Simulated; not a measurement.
This input was run:

```
crystal:
  lattice:
    - [7.151504, 0.090749, 0.000971]
    - [-3.497161, 6.362019, -0.026603]
    - [0.000814, -0.025256, 5.931105]
  atoms:
    - { symbol: Cs, position: [0.293474, 0.620959, 0.706941] }
    - { symbol: Cs, position: [0.652669, 0.3058, 0.240625] }
    - { symbol: Co, position: [0.989773, 0.963745, 0.014902] }
    - { symbol: Co, position: [0.02051, 0.998651, 0.491246] }
    - { symbol: Cl, position: [0.188298, 0.860097, 0.229528] }
    - { symbol: Cl, position: [0.281807, 0.137735, 0.795953] }
    - { symbol: Cl, position: [0.167137, 0.315267, 0.267439] }
    - { symbol: Cl, position: [0.868782, 0.196171, 0.741133] }
    - { symbol: Cl, position: [0.728351, 0.863668, 0.195944] }
    - { symbol: Cl, position: [0.883692, 0.741302, 0.754795] }
kpoints:
  mp_grid: { grid: [3, 3, 3], shift: [0.5, 0.0, 0.0] }
magnetization:
  spin_polarized: false
scf:
  occupations: { method: fermi_dirac }
  lower_state_search: "off"
  max_iter: 200
hamiltonian:
  pseudopotentials: { kind: paw }
  xc: { exchange: rpw86, correlation: lyp }
basis:
  ecutwfc: 420
  fft_grid_basis: typed
output:
  forces: true
  stress: true
  eigenvalues: true
  bader: true
  populations: true
  elf: true
  write_potential: true
  volumetric_format: npy
  dos:
    e_range: [-12, 8]
    de: 0.05
    projected: { site_lists: { Cl: [Cl], Co: [Co], Cs: [Cs] } }
checkpoint:
  read: saved_state
```

What Bader charges does it give?

The Bader charges are Co +0.88 e, Cs +0.86 e and Cl from −0.66 to −0.51 e. Summed over the cell, Co gives up most (1.8 e) and Cl takes most (3.5 e). Cs has the largest basins, 38.4 Å³ on average, and Co the smallest, 10.9 Å³.

The atoms aren't at rest in this cell (largest force 4.4 eV/Å), so the relaxed material can differ. The cell is at 6 GPa in this functional.

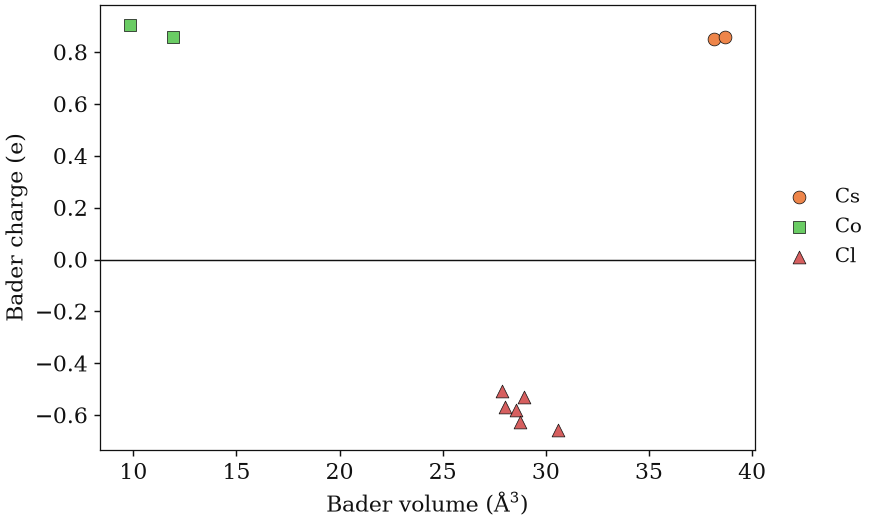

Bader charges of the atoms (positive: electrons lost), against the volumes of their basins.

Figure made from data computed with an electronic-structure code.

Run time: the run behind this (10 atoms in its input) took 2 min (wall time) on one thread (processor not recorded). The program was a development build.
